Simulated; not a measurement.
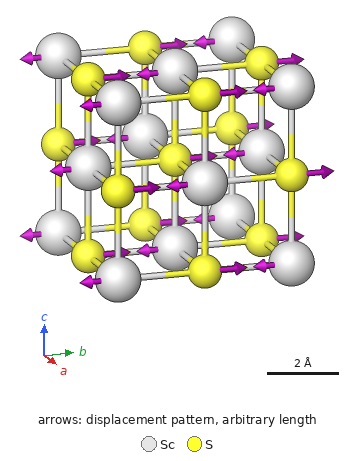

The lowest optical mode of solid ScS (a generated structure), space group Fm-3m (No. 225), at the zone centre. The purple arrows are the displacements of the atoms (eigenvector over the root of the mass), of arbitrary overall length and sign. Style: ball-and-stick. Shown: the conventional cell (4 times the calculation's cell), slightly off an axis. Lengths and directions refer to the drawn axes.

Computed with DFT PBE, scalar-relativistic, plane waves, PAW.

Input file:
```yaml
crystal:
  lattice:
    - [0.0, 2.6109247388, 2.6109247388]
    - [2.6109247388, 0.0, 2.6109247388]
    - [2.6109247388, 2.6109247388, 0.0]
  atoms:
    - { symbol: Sc, position: [0.0, 0.0, 0.0] }
    - { symbol: S, position: [0.5, 0.5, 0.5] }
basis:
  ecutwfc: 420
kpoints:
  mp_grid: { grid: [20, 20, 20] }
hamiltonian:
  xc: pbe
scf:
  occupations: { method: fermi_dirac, width: 0.15 }
output:
  eigenvalues: true
phonons:
  method: dfpt
  eigenvectors: true
```

Launched with:
```bash
dft run input.yaml --threads 1 --pin off --max-ram 2560MiB --backend cpu --events-out ev --progress --plain --runs-dir out
```

The frequencies depend somewhat on the k-mesh and the smearing.

Q: Is this crystal at a minimum with respect to the drawn distortion?

A: Yes: this softest mode has a real frequency, and so have all others here. That speaks for this wave vector alone: the rest of the zone isn't judged here. This is the T₁u mode (triply degenerate; one member of the set is drawn) at 298 cm⁻¹, the only optical level, infrared-active by symmetry. The S sublattice moves against the Sc sublattice, along b; it stretches short S–Sc bonds (2.61 Å); the kinetic energy is shared as S 58 %, Sc 42 %. In this calculation the crystal has no gap, so free carriers would screen its infrared response.

Run time: the PBE phonon run behind this needed 89 s of wall time on one thread of Intel Xeon Platinum 8259CL (Skylake/Cascade Lake), with a peak memory of 1.2 GiB. The host was shared, and the program was a development build.
